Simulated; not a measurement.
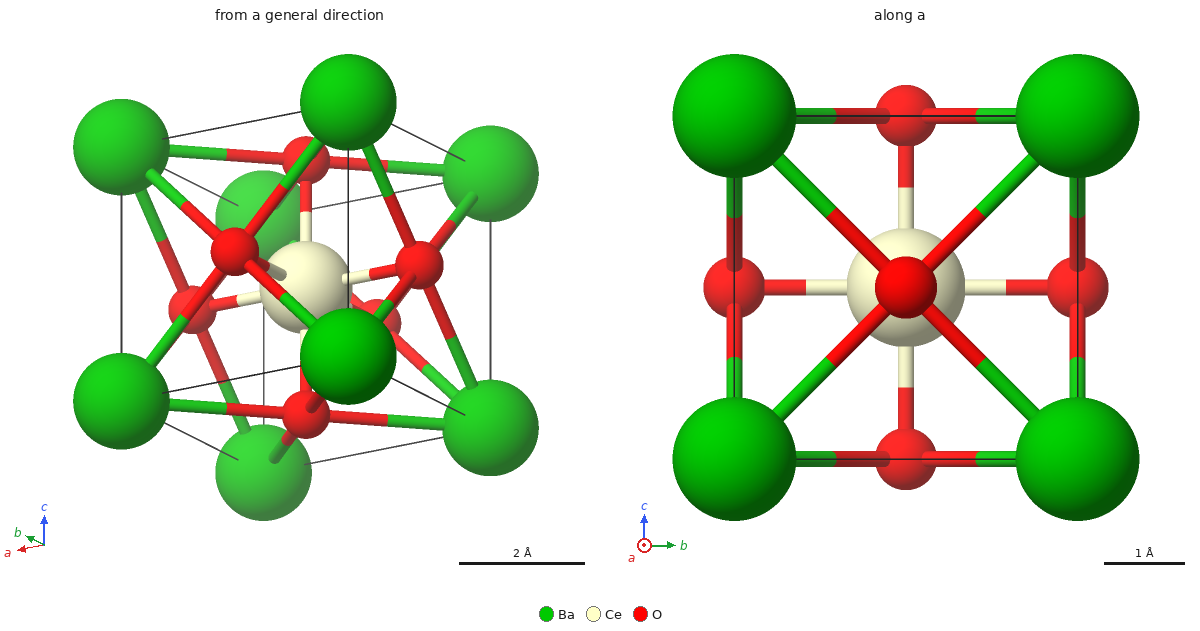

The image is a ball-and-stick drawing of a crystal, viewed from a general direction and along the a axis. The parallelepiped is the conventional unit cell.

Bonds are drawn for Ba–O up to 3.65 Å, Ce–O up to 2.72 Å (cut-off distances).

> Count the atoms and give the formula.

BaCeO$_{3}$. The cell holds 1 Ba, 1 Ce, 3 O, counting shared atoms by their share.

> Lattice type?

Primitive cubic.

> Give the space group.

Pm-3m (No. 221), with Ba on 1a, Ce on 1b and O on 3c.

> Identify the structure type.

Cubic perovskite.

> What lies around Ce?

Each Ce has six O in an octahedral arrangement at about 2.2 Å.

> In how many dimensions do the bonds extend?

The bonds build a three-dimensional framework.

The model was built from a structure type known for this compound. Earlier steps of the study may have refined or changed the cell and positions. A calculation with the program used it as input.

At this level of theory the cell isn't at rest (compressed, at 14 GPa), so its distances can differ from those at equilibrium, the more so the softer the solid.

The PBE single point with spin-orbit coupling behind this (5 atoms in its input) took 15 s on 8 threads of Arm Neoverse V1, with a peak memory of 1 GiB. Command: `dft run input.yaml --threads 8 --pin off --max-ram 15360MiB --backend cpu --events-out ev --progress --plain --runs-dir out`. The host was shared with other jobs. The program was a development build.
